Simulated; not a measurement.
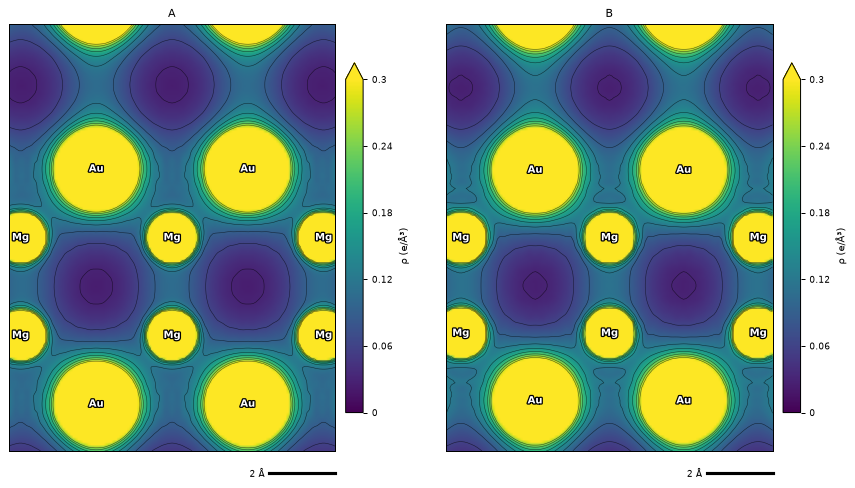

Mg₃Au. The valence electron density of two cells that differ in size, on the (11̄0) plane of each (indices in the axes of the calculation cell), at one length scale and on one colour scale: A has 21.8 Å³ an atom and B 20.6.

All numbers below come from an electronic-structure code, DFT PBE, scalar-relativistic, plane waves, PAW.

Core electrons are frozen (PAW), and the valence fields are smoothed inside the atomic spheres.

### What does the compression do to the bonding and the properties?

From the larger cell to the smaller, the shortest Mg–Mg contact goes from 2.98 to 2.91 Å, and the density at its midpoint from 0.11 to 0.11 e/Å³; the pressure goes from −2.9 to 0.0 GPa.

Cost: of two timed runs behind this (inputs of 16 atoms), the shorter took 4.1 min of wall time and the longer 4.9 min, on one thread of AMD EPYC 7R43 (Zen 3). The hosts were shared with other jobs. The program was a development build.
